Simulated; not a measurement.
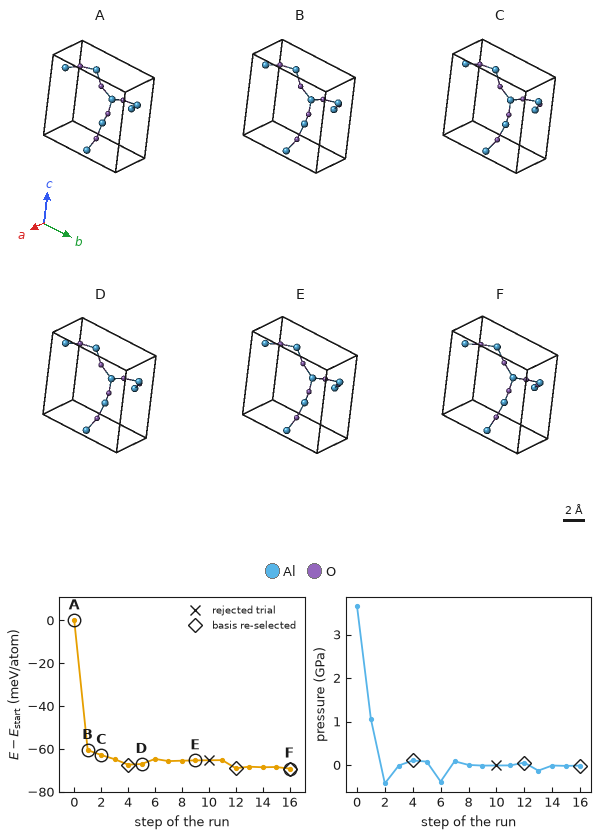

Frames of a relaxation of solid Al₂O₃ (a generated structure, set up in I2_13), marked on the history of the run. Style: ball-and-stick. Shown: the cell of the calculation, slightly off an axis.

Level of theory: DFT PBE, scalar-relativistic, plane waves, PAW. Settings: plane-wave cutoff 420 eV; k-point mesh 4 × 4 × 4; occupations gaussian; smearing width 0.02 eV; no spin polarisation; cell and atoms relaxed; force threshold 0.01 eV/Å; at most 80 steps.

> Describe the path.

The largest moves relative to the cell, 0.22 Å, are those of O atoms. Largest moves by element: O 0.22 Å, Al 0.08 Å. The volume changes by +12.8 %, with a = b = c 7.913 → 8.237 Å (+4.1 %). Among the contacts that change: Al–O 1.653 → 1.686 Å. Among the angles between lasting bonds that change: Al–O–Al 155.5° → 172.9°. The space group stays I2_13 (No. 199). After 12 accepted moves (16 points after the start) the energy has fallen by 69.1 meV per atom. The largest force component goes from 0.4 to 0.0031 eV/Å. Pressure: 3.66 GPa at the start and −0.01 GPa at the end. The line search rejected the trial step at point 10 of the run, counted from 0. At 3 points the geometry stayed and the basis and grid were re-selected for the new cell (energy shift of 3.8 meV per atom at most each time). The run took 2.5 min on 1 thread of Arm Neoverse V2 (shared host), peak memory 0.53 GiB. Energy changes below include the shifts from bases selected anew. From step 0 to 1: Al atoms move most (0.20 Å), volume +3.4 %, energy −60.5 meV per atom. From step 1 to 2: Al atoms move most (0.12 Å), volume +0.9 %, energy −2.3 meV per atom. From step 2 to 5: O atoms move most (0.09 Å), volume +2.1 %, energy −4.2 meV per atom. From step 5 to 9: O atoms move most (0.17 Å), volume +4.0 %, energy +1.7 meV per atom. From step 9 to 16: O atoms move most (0.12 Å), volume +1.8 %, energy −3.8 meV per atom.
